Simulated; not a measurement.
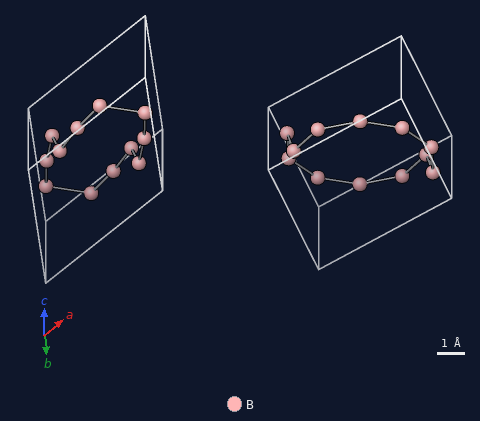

Two geometries of solid B (a generated structure, set up in Cmcm) (coarse preliminary run), drawn at one scale. One is the start of a relaxation, the other its converged end. The picture is a ball-and-stick view of the cell of the calculation, seen from a free direction.

Theory: DFT PBE, scalar-relativistic, plane waves, PAW. Set-up: plane-wave cutoff 420 eV; k-point mesh 4 × 4 × 6; occupations gaussian; smearing width 0.1 eV; no spin polarisation; cell and atoms relaxed; force threshold 0.04 eV/Å; at most 70 steps.

Which one is relaxed?

Answer. The left one is the relaxed one. The largest moves relative to the cell, 0.44 Å, are those of B atoms. The drawn cell changes as follows: a = b 6.810 → 7.472 Å (+9.7 %), c 2.828 → 2.784 Å (−1.6 %), γ 117.6° → 139.5°; the volume changes by −13.2 %. Among the contacts that change: B–B 2.376 → 1.720 Å, B–B 1.692 → 2.118 Å, B–B 1.625 → 1.748 Å, B–B 1.702 → 1.796 Å. Among the angles between lasting bonds that change: B–B–B 145.7° → 104.2°, B–B–B 141.5° → 174.1°, B–B–B 89.8° → 59.3°. The space group stays Cmcm (No. 63). Over 18 accepted moves (23 points after the start) the energy falls by 574 meV per atom. Largest force component: 1.4 eV/Å at the start, 0.013 eV/Å at the end. The pressure goes from 18.33 to 0.01 GPa. The line search rejected the trial steps at points 10, 15, 18 of the run, counted from 0. At 2 points the geometry stayed and the basis and grid were re-selected for the new cell (energy shift of 6.5 meV per atom at most each time). The run took 2.8 min on 1 thread of Arm Neoverse V1, on a shared host, peak memory 0.38 GiB.

Limits of the set-up: the k-point mesh may be coarse for a cell with partly filled bands.
